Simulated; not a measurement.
Single-point calculation of PtSe (part 3 of 3)

Continued. System: PtSe (F-43m, 2 atoms in the cell). Method: DFT PBE+U+J, scalar-relativistic, plane waves, PAW, U = 7 eV, J = 0.9 eV on Pt atom 1 d, spin-polarised; cutoff 420 eV, 5×5×5 k-mesh, Gaussian smearing of 0.05 eV, collinear spins. The structure was built on a prototype by a generator; it need not be a known phase. It belongs to a series of runs on one base structure; here: random orbitals: harmonics, high filling.

Geometry of the input (Å; fractional positions):
```
0.0000  3.0374  3.0374
3.0374  0.0000  3.0374
3.0374  3.0374  0.0000
Pt 0.0000  0.0000  0.0000
Se 0.2500  0.2500  0.2500
```

### The program's output, continued
```
  k-point 0 ↑: bands = ["-89.2237", "-43.7966", "-43.7966", "-43.0321", "-40.0397", "-40.0392", "-40.0101", "-40.0101", "-39.9986", "-5.3068", "0.9288", "2.3652", "2.3652", "2.9796", "3.8121", "8.5721", "8.7933", "9.1999", "9.1999", "14.7808", "14.7809", "15.0029"]
  k-point 1 ↑: bands = ["-89.2238", "-43.7969", "-43.7966", "-43.0322", "-40.0399", "-40.0391", "-40.0104", "-40.0102", "-39.9985", "-5.2132", "1.0758", "2.4344", "2.4526", "3.0231", "3.7740", "6.8866", "8.5817", "8.7930", "10.1359", "14.2637", "15.2424", "15.3781"]
  k-point 2 ↑: bands = ["-89.2239", "-43.7973", "-43.7967", "-43.0324", "-40.0403", "-40.0390", "-40.0108", "-40.0104", "-39.9984", "-5.0687", "1.4342", "2.4244", "2.9623", "3.2792", "3.7528", "4.6752", "7.9643", "8.1178", "10.6268", "15.3116", "15.6601", "15.7485"]
  k-point 26 ↓: bands = ["-88.8216", "-43.1557", "-43.1552", "-42.8171", "-40.0170", "-40.0147", "-39.9978", "-39.9968", "-39.9877", "-4.7644", "2.1159", "3.4877", "3.9543", "4.4693", "4.5726", "5.6889", "6.7104", "9.0063", "12.8461", "13.6427", "17.0476", "17.8631"]
Occupation matrices written to [file]
--- Löwdin populations: 2 sites ---
  site symbol       q [e]    m [muB]
     0     Pt     17.6304     0.8169
     1     Se     16.2243     0.1893
  spilling = 0.004274 (of n_electrons = 34.000000)
--- Occupation matrices: 1 shell (run DFT+U table (all-electron-ortho-atomic); ε = 1.03e-3) ---
  Pt0 d_5D: site group Td (-43m)
  Pt0 d_5D up     Tr n = 4.8529  λ = 0.951 0.951 0.974 0.987 0.990  [2× yz 0.50 (T2 1.00) T2(1.00) | xz 1.00 (T2 1.00) T2(1.00) | x2-y2 0.75 (E 1.00) E(1.00) | z2 0.75 (E 1.00) E(1.00)]
  Pt0 d_5D dn     Tr n = 4.0646  λ = 0.253 0.921 0.921 0.985 0.986  [xz 1.00 (T2 1.00) T2(1.00) | 2× yz 0.50 (T2 1.00) T2(1.00) | 2× z2 0.50 (E 1.00) E(1.00)]
  specified occupation → Pt0 d_5D up: matrix, ‖Δ‖_F = 0.0377, Tr Δ = -0.0029, displaced = 0.0395, d_λ = 0.0377; orbital distance = 0.0000
  specified occupation → Pt0 d_5D dn: matrix, ‖Δ‖_F = 0.9956, Tr Δ = -1.1146, displaced = 0.6562, d_λ = 0.9317; orbital distance = 1.2247
  Tr n, λ and their labels are of the run-group-symmetrised matrices; stabiliser: 8 of 48 elements of G0×{1,Θ} (closed), max defect 1.1e-6 at τ = 2.2e-4
```

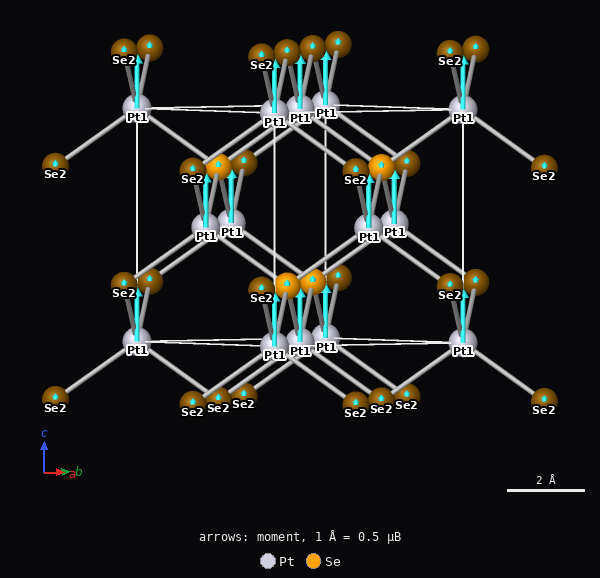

**Figure 1.** Magnetic moments of the sites as teal arrows (ball-and-stick view of the cell 4 times as large as that of the calculation, set on its symmetry axes, seen at an oblique angle; neighbours outside the cell are drawn fainter; atoms are numbered from 1 in the order of the input); small moments hardly show. The run is collinear, so the axis drawn is arbitrary. Site moments: Pt1 (0.73 μB); Se2 (0.08 μB). They are counted near the atoms and needn't add up to the moment of the cell.

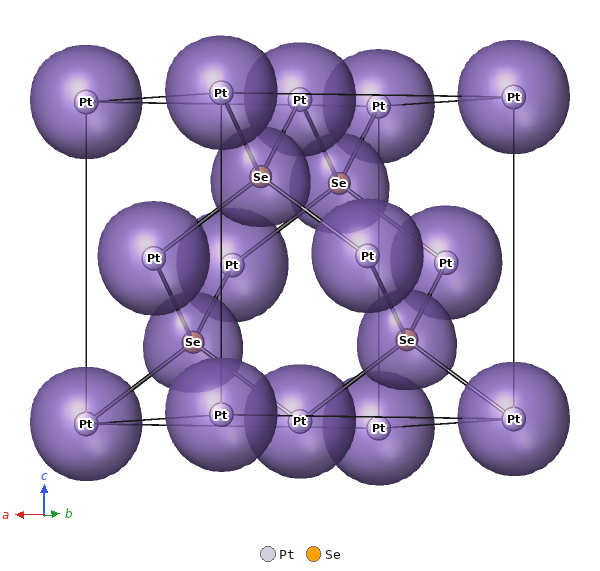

**Figure 2.** Isosurface of the valence charge density (pseudo) at 0.6 e/Å³ (purple), seen at an oblique angle. Sticks mark near contacts. The outline is the cell set on symmetry axes. At this value the density breaks into separate islands; it holds about 80 % of the electrons treated as valence (semicore included). It is pinched off along the Pt–Se (2.63 Å) contacts. On the grid the lowest density along these lines, outside the cores, is 0.44 e/Å³ (Pt–Se, 2.63 Å). In a PAW calculation such maps are meaningful between the atoms, not at the nuclei.

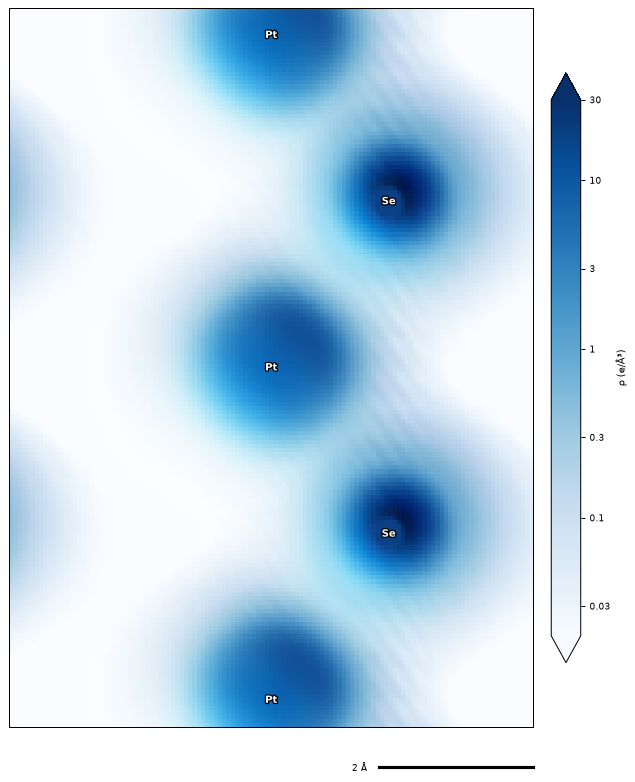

**Figure 3.** Valence pseudo-density on the (011) plane of the conventional cell. Pt–Se (2.63 Å): ρ at the midpoint is about 0.44 e/Å³. Away from the nuclei the density in this plane falls to 0.009 e/Å³ at its lowest.

### Summary

- outcome: converged
- space group (tolerance 0.01 Å): F-43m (216)
- electrons treated: 34
- free energy: −17989.0604 eV
- Fermi energy: 7.712 eV
- gap on the k-point mesh: none (metallic)
- net moment of the cell: 1.02 μB
- integrated absolute moment: 1.03 μB
- pressure: −5.56 GPa
- largest force (length of the vector): under 0.001 eV/Å
- hardware: 2 threads of Intel Xeon (Sapphire Rapids), 16 GiB of memory available, shared host
- wall time: 10 s (CPU time 19 s)
- peak memory: 0.43 GiB

### Remarks

Warnings of the run: the typed occupations were not kept; the occupation matrices lower the symmetry. Spin–orbit coupling is left out, which matters for Pt. The cell is under a tension of 5.6 GPa at this level, so it is not at its volume of zero pressure.
